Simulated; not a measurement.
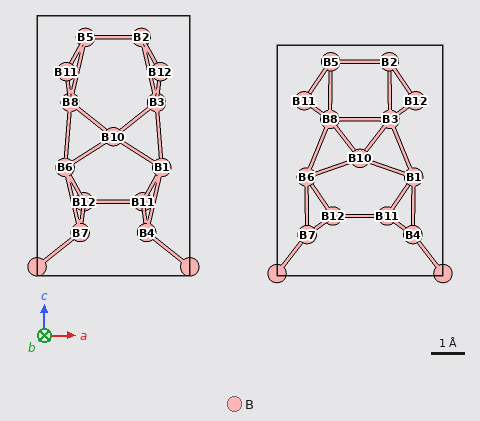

Two geometries of a crystal of B (a generated structure, set up in I4_1md), drawn at one scale. One is the start of a relaxation, the other its converged end. A ball-and-stick model of the conventional cell (2 times the calculation's cell), seen along the b axis. Lengths and directions refer to the drawn axes.

Theory: DFT PBE, scalar-relativistic, plane waves, PAW. Set-up: plane-wave cutoff 420 eV; k-point mesh 12 × 12 × 12; occupations gaussian; smearing width 0.1 eV; no spin polarisation; cell and atoms relaxed; force threshold 0.01 eV/Å; at most 80 steps.

**Which of the two is the end point?**

The right one is the relaxed one. The largest moves relative to the cell, 0.52 Å, are those of B atoms. Cell: a = b 4.636 → 5.036 Å (+8.6 %), c 7.900 → 6.997 Å (−11.4 %). Volume +4.5 %. Near-neighbour distances that change, for instance: B–B 2.018 → 3.206 Å, B–B 2.618 → 1.830 Å, B–B 1.743 → 1.892 Å, B–B 2.034 → 1.890 Å. Bond angles that change, for instance: B–B–B 156.4° → 118.5°, B–B–B 95.5° → 65.2°, B–B–B 93.9° → 114.3°. The space group stays I4_1md (No. 109). Over 12 accepted moves (14 points after the start) the energy falls by 238 meV per atom. The largest force component goes from 0.043 to 0.00098 eV/Å. The pressure goes from 0.17 to −0.01 GPa. The SCF was repeated twice at an unchanged geometry on a basis and grid sized afresh for the cell, which shifted the energy by 3.7 meV per atom at most.

Time and hardware: the PBE cell relaxation behind this (12 atoms in its input) needed 10 min (wall time) on one thread of Arm Neoverse V2, with a peak memory of 0.61 GiB. Command: `dft run input.yaml --threads 1 --pin off --max-ram 2560MiB --backend cpu --events-out ev --progress --plain --runs-dir out`. The host was shared, so the time is rough. The program was a development build.
